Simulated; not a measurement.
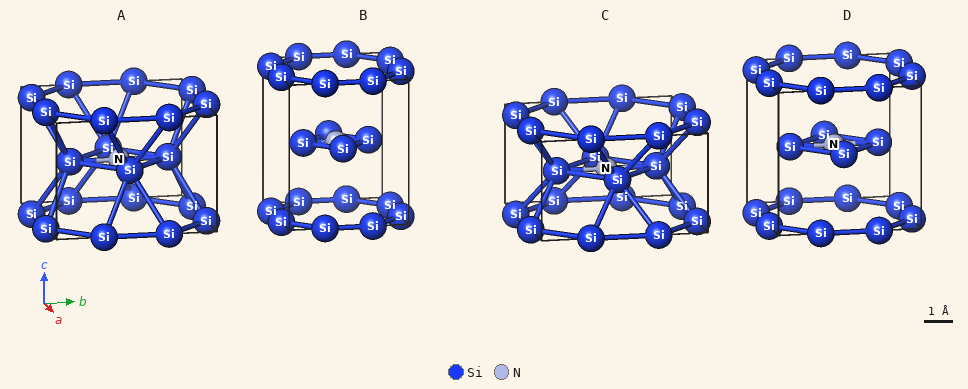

4 geometries from one relaxation of solid Si₈N (a generated structure, set up in P4/mmm) (coarse preliminary run), in shuffled order. Style: ball-and-stick. Shown: the cell of the calculation, slightly off an axis.

Computed with an electronic-structure code, DFT PBE, scalar-relativistic, plane waves, PAW. (plane-wave cutoff 420 eV; k-point mesh 4 × 4 × 4; occupations gaussian; smearing width 0.1 eV; no spin polarisation; cell and atoms relaxed; force threshold 0.04 eV/Å; at most 70 steps)

> Order the frames from highest to lowest energy.

B, D, A, C. They are steps 0, 4, 14, 21, at +7160 meV per atom, +697 meV per atom, +121 meV per atom relative to the last. The largest moves relative to the cell, 0.17 Å, are those of Si atoms. N stays in place. The volume changes by +32.8 %, with a = b 4.488 → 6.254 Å (+39.3 %), c 5.465 → 3.738 Å (−31.6 %). Some distances before and after: Si–Si 2.449 → 3.750 Å, Si–Si 2.688 → 3.705 Å, Si–Si 1.732 → 2.652 Å, Si–Si 1.800 → 2.549 Å. The space group stays P4/mmm (No. 123). Over 19 accepted moves (21 points after the start) the energy falls by 7160 meV per atom. The largest force component goes from 64 to 0.0096 eV/Å. The pressure goes from 237.76 to 0.15 GPa. At 2 points the geometry stayed and the basis and grid were re-selected for the new cell (energy shift of 68.4 meV per atom at most each time).

Timing: the PBE cell relaxation behind this (9 atoms in its input) took 2 min on one thread of Arm Neoverse V1, with a peak memory of 0.4 GiB. The command was `dft run input.yaml --threads 1 --pin off --max-ram 2560MiB --backend cpu --events-out ev --progress --plain --runs-dir out`. The host was shared, and the program was a development build.
